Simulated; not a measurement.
# Density-of-states calculation of Be₂Zn₅CdHg₄Te₁₂ (part 2 of 2)

Be₂Zn₅CdHg₄Te₁₂ (P1, 24 atoms in the cell); DFT PBE, scalar-relativistic, plane waves, PAW, no spin polarisation; cutoff 420 eV, 5×5×3 k-mesh, Gaussian smearing of 0.02 eV. The structure was built on a prototype by a generator; it need not be a known phase. It belongs to a series of runs on one base structure; here: elements placed on the zinc blende lattice with unlike neighbours, relaxed.

Geometry of the input (Å; fractional positions):
```
-6.3241  -6.1970  0.0328
-0.0282  6.1925  6.2735
-6.3274  6.2330  -6.2858
Be 0.3415  0.6689  0.6574
Be 0.6601  0.8311  0.3318
Zn 0.5014  0.9911  0.9968
Zn 0.9975  0.9986  0.0157
Zn 0.3333  0.1634  0.6759
Zn 0.6621  0.3283  0.3290
Zn 0.1700  0.3385  0.3453
Cd 0.8333  0.6734  0.6591
Te 0.3223  0.1461  0.9230
Te 0.8290  0.1496  0.9203
Te 0.6491  0.3260  0.5755
Te 0.1909  0.3543  0.5911
Te 0.5044  0.5148  0.2648
Te 0.9950  0.4882  0.2579
Te 0.3459  0.6796  0.8865
Te 0.8364  0.6822  0.9202
Te 0.6371  0.8194  0.5596
Te 0.1900  0.8314  0.5965
Te 0.5198  0.9945  0.2447
Te 0.9755  0.0025  0.2631
Hg 0.8336  0.1620  0.6596
Hg 0.4895  0.4946  0.0047
Hg 0.0078  0.5018  0.9937
Hg 0.1722  0.8415  0.3352
```

The program's output, continued:
```
  k-point 1: bands = ["-107.3451", "-107.3213", "-107.3181", "-107.3055", "-95.0766", "-56.1477", "-56.1415", "-56.1264", "-55.8064", "-55.8029", "-55.7986", "-55.7840", "-55.7816", "-55.7812", "-55.7750", "-55.7721", "-55.7697", "-55.7662", "-55.7638", "-55.7601", "-29.2019", "-29.1919", "-29.1911", "-29.1870", "-29.1807", "-29.1782", "-29.1762", "-29.1744", "-29.1729", "-29.1718", "-29.1705", "-29.1675", "-29.1650", "-29.1633", "-29.1630", "-29.1624", "-29.1587", "-29.1569", "-29.1557", "-29.1537",
      "-29.1509", "-29.1472", "-29.1457", "-29.1422", "-29.1404", "-29.1343", "-29.1313", "-29.1289", "-29.1232", "-29.1219", "-29.1207", "-29.1149", "-29.1141", "-29.1103", "-29.1102", "-29.1067", "-29.1003", "-29.0945", "-29.0929", "-29.0912", "-29.0899", "-29.0844", "-29.0822", "-29.0820", "-29.0816", "-29.0780", "-29.0758", "-29.0720", "-29.0662", "-29.0625", "-29.0616", "-29.0565", "-29.0482", "-29.0402", "-29.0382", "-29.0280", "-29.0221", "-29.0147", "-29.0057", "-29.0023",
      "-4.3657", "-4.1707", "-3.7658", "-3.7228", "-3.6844", "-3.6563", "-3.5734", "-3.5572", "-3.5445", "-3.4834", "-3.4589", "-3.4510", "-1.0118", "-0.9961", "-0.9936", "-0.9918", "-0.9762", "0.3136", "0.3156", "0.3291", "0.3318", "0.3440", "0.3535", "0.3606", "0.3704", "0.3757", "0.3857", "0.3914", "0.3967", "0.4014", "0.4065", "0.4199", "0.4255", "0.4359", "0.4454", "0.4570", "0.4661", "0.4733", "0.4807", "0.4885",
      "0.4947", "0.5071", "0.5364", "0.5439", "0.5925", "0.6264", "0.6457", "0.6658", "0.6773", "0.6793", "0.7016", "0.7206", "0.7264", "0.7387", "0.7508", "0.7607", "0.7701", "0.7974", "0.8192", "0.8654", "0.8937", "0.9172", "1.9766", "2.2042", "2.2653", "2.2950", "2.3790", "2.4462", "2.4999", "2.5538", "2.6921", "2.8672", "4.2815", "4.5322", "4.6213", "4.7339", "4.8308", "4.8962", "4.9346", "5.0712",
      "5.1272", "5.2430", "5.4463", "5.5332", "5.6257", "5.8375", "5.9169", "6.0380", "6.1042", "6.1413", "6.2205", "6.2970", "6.4544", "6.5774", "6.7364", "6.8417", "7.0246", "7.1344", "8.1925", "8.4218", "8.5734", "8.7920", "8.8502", "8.9910", "9.1731", "9.3759", "9.5775", "9.8028", "9.9393", "10.0900"]
  k-point 2: bands = ["-107.3451", "-107.3213", "-107.3181", "-107.3055", "-95.0766", "-56.1477", "-56.1415", "-56.1264", "-55.8064", "-55.8029", "-55.7986", "-55.7840", "-55.7816", "-55.7812", "-55.7750", "-55.7721", "-55.7697", "-55.7662", "-55.7638", "-55.7601", "-29.2019", "-29.1919", "-29.1911", "-29.1870", "-29.1807", "-29.1782", "-29.1762", "-29.1744", "-29.1729", "-29.1718", "-29.1705", "-29.1675", "-29.1650", "-29.1633", "-29.1629", "-29.1624", "-29.1587", "-29.1569", "-29.1557", "-29.1537",
      "-29.1509", "-29.1472", "-29.1457", "-29.1422", "-29.1404", "-29.1343", "-29.1313", "-29.1289", "-29.1232", "-29.1219", "-29.1207", "-29.1149", "-29.1141", "-29.1103", "-29.1102", "-29.1067", "-29.1003", "-29.0945", "-29.0929", "-29.0912", "-29.0899", "-29.0844", "-29.0823", "-29.0820", "-29.0816", "-29.0780", "-29.0758", "-29.0720", "-29.0662", "-29.0625", "-29.0616", "-29.0565", "-29.0482", "-29.0402", "-29.0382", "-29.0280", "-29.0221", "-29.0147", "-29.0057", "-29.0023",
      "-4.3849", "-3.9266", "-3.8892", "-3.8001", "-3.6838", "-3.6525", "-3.6161", "-3.5871", "-3.5554", "-3.4946", "-3.4422", "-3.4376", "-1.0145", "-1.0024", "-0.9947", "-0.9914", "-0.9767", "0.3098", "0.3126", "0.3350", "0.3437", "0.3460", "0.3529", "0.3694", "0.3763", "0.3817", "0.3885", "0.3912", "0.3973", "0.4039", "0.4131", "0.4196", "0.4299", "0.4397", "0.4436", "0.4523", "0.4607", "0.4691", "0.4794", "0.4867",
      "0.4890", "0.5069", "0.5359", "0.5424", "0.5613", "0.6079", "0.6221", "0.6373", "0.6612", "0.6763", "0.6828", "0.7050", "0.7138", "0.7293", "0.7454", "0.7489", "0.7688", "0.7930", "0.7973", "0.8677", "0.8747", "0.9119", "2.1774", "2.2148", "2.3143", "2.4153", "2.4578", "2.5105", "2.6384", "2.8230", "2.9898", "3.2550", "3.2906", "4.5945", "4.7008", "4.7776", "4.8047", "4.9140", "5.0123", "5.0700",
      "5.1259", "5.2153", "5.2413", "5.3164", "5.5219", "5.5978", "5.8321", "5.8496", "5.9442", "6.0301", "6.0531", "6.1827", "6.2434", "6.3237", "6.3747", "6.6683", "7.0063", "7.0889", "8.4221", "8.7795", "8.9807", "9.1545", "9.2878", "9.4279", "9.5549", "9.7449", "9.7949", "9.8562", "9.9641", "10.0415"]
  k-point 37: bands = ["-107.3451", "-107.3213", "-107.3181", "-107.3055", "-95.0766", "-56.1477", "-56.1415", "-56.1264", "-55.8064", "-55.8029", "-55.7986", "-55.7840", "-55.7816", "-55.7812", "-55.7750", "-55.7721", "-55.7697", "-55.7662", "-55.7638", "-55.7601", "-29.2019", "-29.1919", "-29.1911", "-29.1870", "-29.1807", "-29.1782", "-29.1762", "-29.1744", "-29.1729", "-29.1718", "-29.1705", "-29.1675", "-29.1650", "-29.1633", "-29.1629", "-29.1624", "-29.1587", "-29.1569", "-29.1557", "-29.1537",
      "-29.1509", "-29.1472", "-29.1457", "-29.1422", "-29.1404", "-29.1343", "-29.1313", "-29.1289", "-29.1232", "-29.1219", "-29.1207", "-29.1149", "-29.1141", "-29.1103", "-29.1102", "-29.1067", "-29.1003", "-29.0945", "-29.0929", "-29.0912", "-29.0899", "-29.0844", "-29.0823", "-29.0820", "-29.0816", "-29.0780", "-29.0758", "-29.0720", "-29.0662", "-29.0625", "-29.0616", "-29.0565", "-29.0482", "-29.0402", "-29.0383", "-29.0280", "-29.0221", "-29.0147", "-29.0057", "-29.0023",
      "-4.2260", "-4.0695", "-3.8466", "-3.7937", "-3.7477", "-3.6949", "-3.6073", "-3.5982", "-3.5352", "-3.4808", "-3.4688", "-3.4500", "-1.0151", "-1.0020", "-0.9954", "-0.9919", "-0.9871", "0.3252", "0.3331", "0.3358", "0.3446", "0.3531", "0.3567", "0.3659", "0.3696", "0.3761", "0.3818", "0.3872", "0.3916", "0.3975", "0.4060", "0.4155", "0.4263", "0.4366", "0.4383", "0.4471", "0.4563", "0.4663", "0.4729", "0.4835",
      "0.4871", "0.4917", "0.5172", "0.5441", "0.5684", "0.5797", "0.5996", "0.6401", "0.6679", "0.6773", "0.6986", "0.7059", "0.7173", "0.7291", "0.7383", "0.7492", "0.7703", "0.7860", "0.7975", "0.8205", "0.8958", "0.9444", "2.1809", "2.2891", "2.3836", "2.4096", "2.4989", "2.7159", "2.7708", "3.0336", "3.2034", "3.4575", "4.0899", "4.2875", "4.3378", "4.4852", "4.6066", "4.8226", "4.9498", "4.9740",
      "5.0288", "5.1069", "5.1905", "5.2600", "5.3299", "5.5011", "5.5355", "5.5975", "5.7073", "5.8763", "5.9320", "6.0362", "6.1193", "6.3302", "6.4729", "6.5062", "6.6292", "6.7485", "8.8927", "9.1285", "9.3455", "9.3906", "9.5832", "9.6197", "9.7691", "9.9653", "10.1060", "10.2345", "10.4380", "10.6327"]
--- Löwdin populations: 24 sites ---
  site symbol       q [e]
     0     Be      0.7099
     1     Be      0.7138
     2     Zn     10.8765
     3     Zn     10.8731
     4     Zn     10.8800
     5     Zn     10.8845
     6     Zn     10.8857
     7     Cd     18.8737
     8     Te     16.8430
     9     Te     16.8201
    10     Te     16.8669
    11     Te     16.8378
    12     Te     16.8360
    13     Te     16.8292
    14     Te     16.8145
    15     Te     16.8377
    16     Te     16.8498
    17     Te     16.8605
    18     Te     16.8402
    19     Te     16.8355
    20     Hg     19.0508
    21     Hg     19.0430
    22     Hg     19.0443
    23     Hg     19.0552
  spilling = 0.008534 (of n_electrons = 356.000000)
```

File populations.tsv:
```
# site	symbol	l	j	q
# orbitals = lowdin
# n_electrons = 356.000000
# spilling = 0.008534
0	Be	0_2S	-	0.709890
1	Be	0_2S	-	0.713801
2	Zn	0_4S	-	0.892628
2	Zn	2_3D	-	9.983827
3	Zn	0_4S	-	0.889533
3	Zn	2_3D	-	9.983605
4	Zn	0_4S	-	0.895070
4	Zn	2_3D	-	9.984922
5	Zn	0_4S	-	0.899217
5	Zn	2_3D	-	9.985283
6	Zn	0_4S	-	0.900333
6	Zn	2_3D	-	9.985335
7	Cd	0_4S	-	1.996472
7	Cd	0_5S	-	0.894625
7	Cd	1_4P	-	5.999303
7	Cd	2_4D	-	9.983339
8	Te	0_5S	-	1.905531
8	Te	1_5P	-	4.938240
8	Te	2_4D	-	9.999276
9	Te	0_5S	-	1.913842
9	Te	1_5P	-	4.906938
9	Te	2_4D	-	9.999323
10	Te	0_5S	-	1.909306
10	Te	1_5P	-	4.958341
10	Te	2_4D	-	9.999302
11	Te	0_5S	-	1.897126
11	Te	1_5P	-	4.941460
11	Te	2_4D	-	9.999189
12	Te	0_5S	-	1.899019
12	Te	1_5P	-	4.937722
12	Te	2_4D	-	9.999221
13	Te	0_5S	-	1.916640
13	Te	1_5P	-	4.913238
13	Te	2_4D	-	9.999364
14	Te	0_5S	-	1.901418
14	Te	1_5P	-	4.913875
14	Te	2_4D	-	9.999217
15	Te	0_5S	-	1.916068
15	Te	1_5P	-	4.922244
15	Te	2_4D	-	9.999362
16	Te	0_5S	-	1.884857
16	Te	1_5P	-	4.965876
16	Te	2_4D	-	9.999062
17	Te	0_5S	-	1.896934
17	Te	1_5P	-	4.964407
17	Te	2_4D	-	9.999193
18	Te	0_5S	-	1.897680
18	Te	1_5P	-	4.943368
18	Te	2_4D	-	9.999200
19	Te	0_5S	-	1.899067
19	Te	1_5P	-	4.937243
19	Te	2_4D	-	9.999227
20	Hg	0_5S	-	1.991777
20	Hg	0_6S	-	1.095220
20	Hg	1_5P	-	5.998990
20	Hg	2_5D	-	9.964802
21	Hg	0_5S	-	1.991447
21	Hg	0_6S	-	1.089658
21	Hg	1_5P	-	5.998982
21	Hg	2_5D	-	9.962924
22	Hg	0_5S	-	1.991672
22	Hg	0_6S	-	1.089872
22	Hg	1_5P	-	5.998999
22	Hg	2_5D	-	9.963764
23	Hg	0_5S	-	1.991925
23	Hg	0_6S	-	1.098680
23	Hg	1_5P	-	5.999036
23	Hg	2_5D	-	9.965590
```

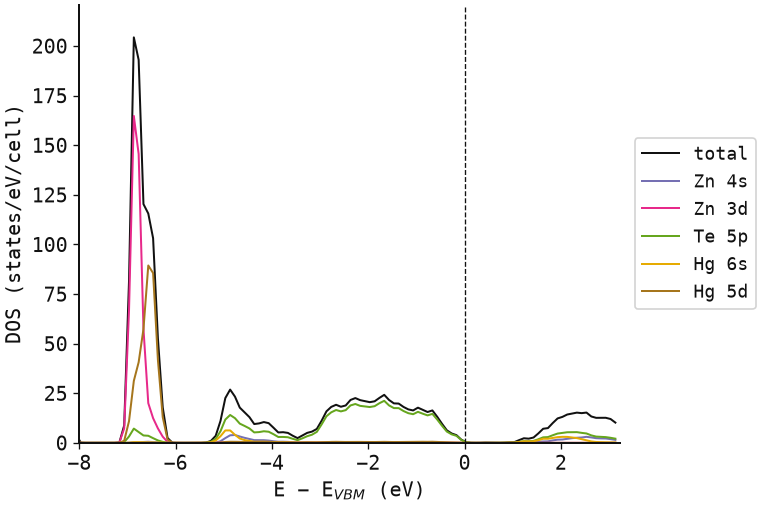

Figure 1. Density of states (projected on Löwdin-orthogonalised atomic shells), with energies from the valence-band top. There is a gap of 0.46 eV on the k-point mesh.

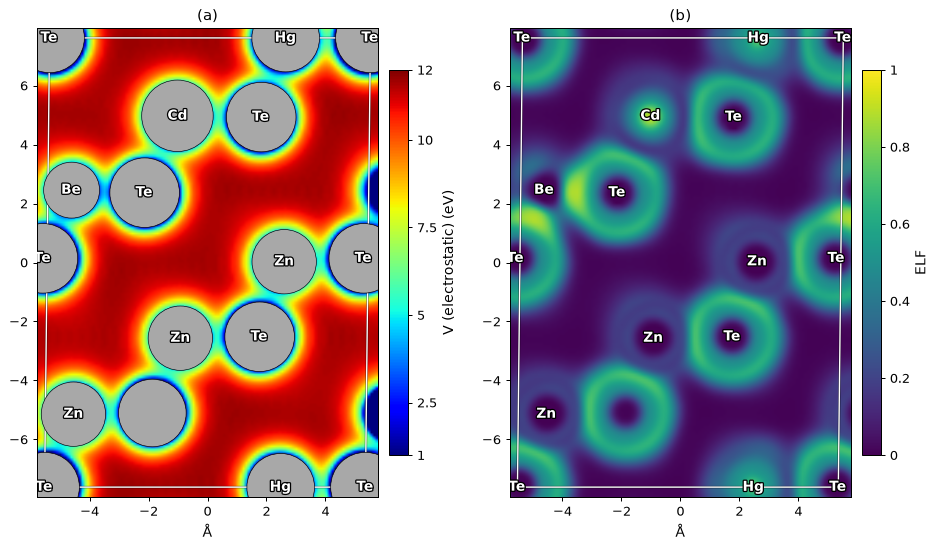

Figure 2. (a) electrostatic potential (local pseudopotential plus Hartree) felt by an electron; (b) ELF on the (11̄0) plane of the conventional cell. Grey discs, where drawn, cover atomic cores. Atoms in the plane: Be, Zn, Cd, Te and Hg. Be–Te (2.48 Å): the ELF peaks at about 0.90 between the atoms, as expected for localised, shared-pair bonding. Zn–Te (2.66 Å): the ELF peaks at about 0.70 between the atoms. Hg–Te (2.80 Å): the ELF peaks at about 0.60 in the valence shell of Te, 1.2 Å from its nucleus, and drops to about 0.25 between the two atoms. Cd–Te (2.84 Å): the ELF is about 0.50 at the midpoint. Be–Te (2.51 Å): the ELF peaks at about 0.90 between the atoms, which marks a covalent bond. The strong features right at Cd and Hg lie inside the PAW spheres (semicore, d or f shells) and say nothing about bonding. Outside the cores the potential energy rises away from the atoms and is highest about 2.6 Å from the nearest atoms; outside the discs it spans about 10 eV, and its zero is arbitrary. In a PAW calculation such maps are meaningful between the atoms, not at the nuclei.

The PBE single point behind this (24 atoms in its input) took 6.2 min of wall time on 4 threads of Arm Neoverse V2, with a peak memory of 5.3 GiB. The command was `dft run input.yaml --threads 4 --pin off --max-ram 9216MiB --backend cpu --events-out ev --progress --plain --runs-dir out`. The host was shared, and the program was a development build.
